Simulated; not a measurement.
The calculation's input:

```
crystal:
  lattice:
    - [1.6032444182, 0.9256335964, 5.2361743434]
    - [-1.6032444182, 0.9256335964, 5.2361743434]
    - [0.0, -1.8512671928, 5.2361743434]
  atoms:
    - { symbol: Li, position: [1.0, 0.0, 0.0] }
    - { symbol: La, position: [0.5, 0.5, 0.5] }
    - { symbol: O, position: [0.25, 0.25, 0.25] }
    - { symbol: O, position: [0.75, 0.75, 0.75] }
kpoints:
  mp_grid: { grid: [8, 8, 8] }
hamiltonian:
  xc: pbesol
scf:
  occupations: { method: fermi_dirac, width: 0.03 }
relax:
  f_tol: 0.01
  cell: {}
  max_steps: 120
output:
  write_density: true
  write_potential: true
  elf: true
  volumetric_format: npy
```

Launched as:

```sh
dft run input.yaml --threads 2 --pin off --max-ram 2211MiB --backend cpu --events-out ev --progress --plain --runs-dir out
```

Below, planes, directions and counts refer to the conventional cell (a = 3.61 Å, b = 3.61 Å, c = 14.95 Å, α = 90.00°, β = 90.00°, γ = 120.00°).

The fields are those of the relaxed geometry.

Space group R-3m; started from the I-III-VI2 or I-V-VI2 ordering on rocksalt lattice prototype, which need not be the ambient phase.

The calculation used an electronic-structure code, DFT, PBEsol, plane waves, PAW.

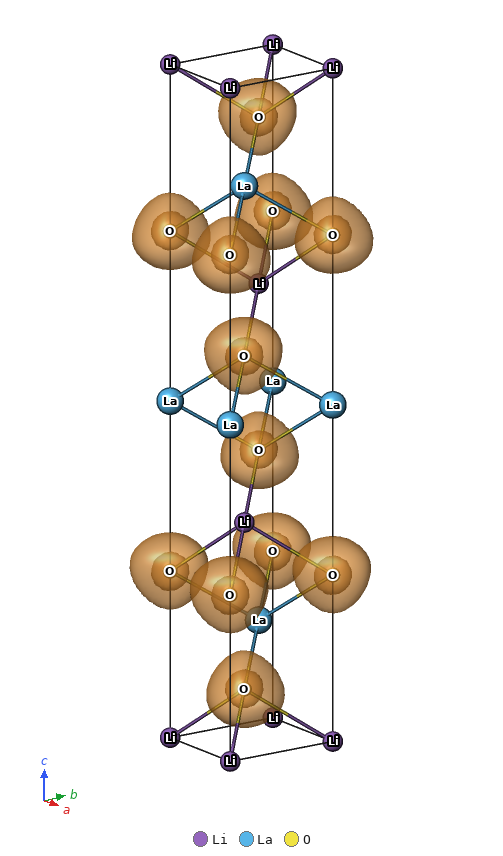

LiLaO2. Isosurface of the electron localisation function at 0.75 (orange), seen slightly off an axis. Core shells and regions of very low density are left out. Sticks mark near contacts.

In a PAW calculation such maps are meaningful between the atoms, not at the nuclei.

What do the ELF domains correspond to?

At this value the surface marks out six regions wrapped around O (the valence shell of each), counted in one cell of 12 atoms. Regions shared between cells count once.

Values along some short contacts:
La–O (2.41 Å): the ELF is about 0.25 at the midpoint (a closed-shell, largely ionic contact). Li–O (2.45 Å): the ELF peaks at about 0.85 in the valence shell of O, 0.6 Å from its nucleus, and falls to about 0 next to Li; a largely ionic contact.

Does the calculation give a band gap?

It is gapped, with a Kohn–Sham gap of 4.0 eV at the computed k-points, an upper bound to the gap of this method.

The PBEsol relaxation behind this (4 atoms in its input) took 15 s (wall time) on 2 threads of AMD EPYC 9B14 (Zen 4), with a peak memory of 0.48 GiB. The host was shared, so the time is rough. The program was a development build.
